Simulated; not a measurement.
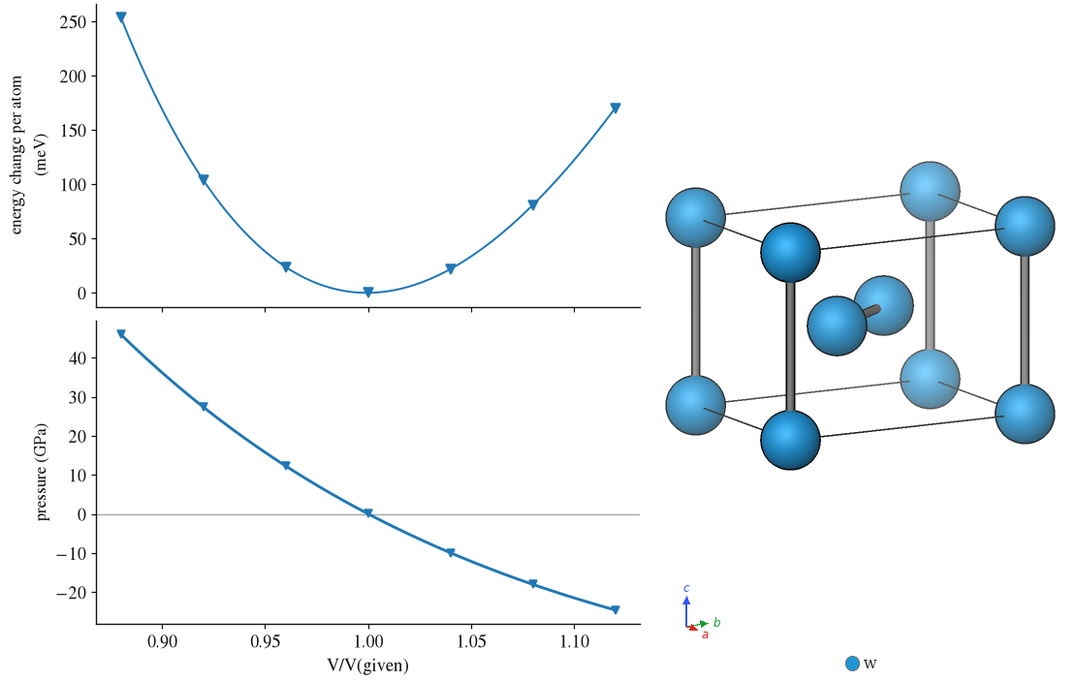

Figure. Energy change per atom and pressure against V/V(given) for W, space group P6/mmm (No. 191). The conventional cell is drawn beside the plot.

V(given) is 16.55 Å³/atom.

A third-order Birch–Murnaghan fit gives V0 = 16.54 Å³/atom, B0 = 276 GPa and B′ = 4.2. The energy change per atom is 254 meV at V/V(given) 0.88 and 170 meV at 1.12; the lowest computed point is at V/V(given) 1.00 (0 meV), and no other minimum shows. The pressure falls from 45.97 GPa at V/V(given) 0.88 to −24.55 GPa at 1.12, and changes sign near 1.00.

Calculation: plane-wave DFT, scalar-relativistic PAW made under PBE with cores redone for the functional, no dispersion; the given relaxed cell is scaled uniformly, energy at zero smearing counts from the unscaled cell, pressure at the given Fermi-Dirac smearing is positive in compression. Level: PBE, no spin polarisation.

- wave cutoff: 420 eV
- smearing width: 0.1 eV
- k mesh: 9×9×14

Cell as given: a = 4.687 Å, b = 4.687 Å, c = 2.610 Å, α = 90.00°, β = 90.00°, γ = 120.00°; 3 atoms.

Time and hardware: 7 timed runs behind this (PBE equation of state; inputs of 3 atoms) took 7.7 to 17 s of wall time each (median 11 s), on one thread of Intel Xeon Platinum 8259CL (Skylake/Cascade Lake). The hosts were shared, and the program was a development build.
